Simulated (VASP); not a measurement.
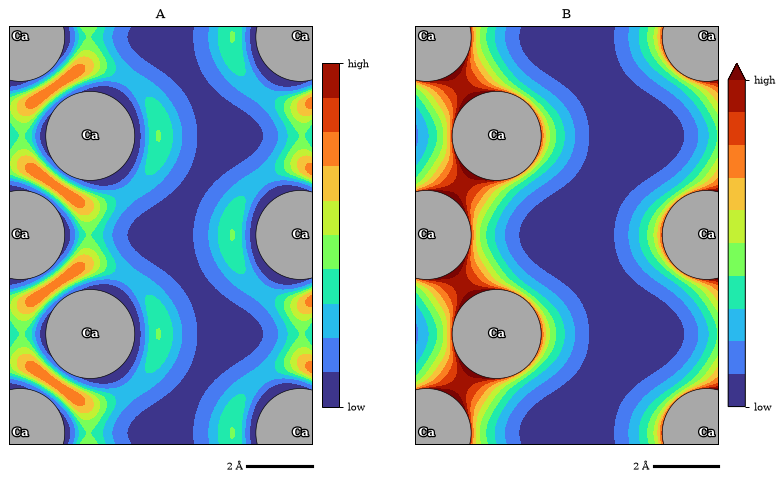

Ca: 2 fields on the (011) plane of the conventional cell, with unlabelled colour scales. Grey discs cover the atomic cores.

Space group Fd-3m; a generated structure, not necessarily the stable one; a base cell at its own volume.

The calculation used Kohn-Sham DFT of a periodic cell, revPBE, VASP PAW PBE potentials, recommended (VASP 6.6.1).

### Which field does each panel show? The fields are: electron localisation function and valence pseudo-density.

Panel A: electron localisation function. Panel B: valence pseudo-density. From the grid: Ca–Ca (3.78 Å): the density is about 0.07 e/Å³ at the midpoint; the ELF peaks at about 0.75 between the atoms.

The revPBE single point behind this (2 atoms in its input) took 89 s (wall time) on one MPI rank of Intel Xeon Platinum 8488C (Sapphire Rapids). The host was shared with other jobs, which can slow a run.
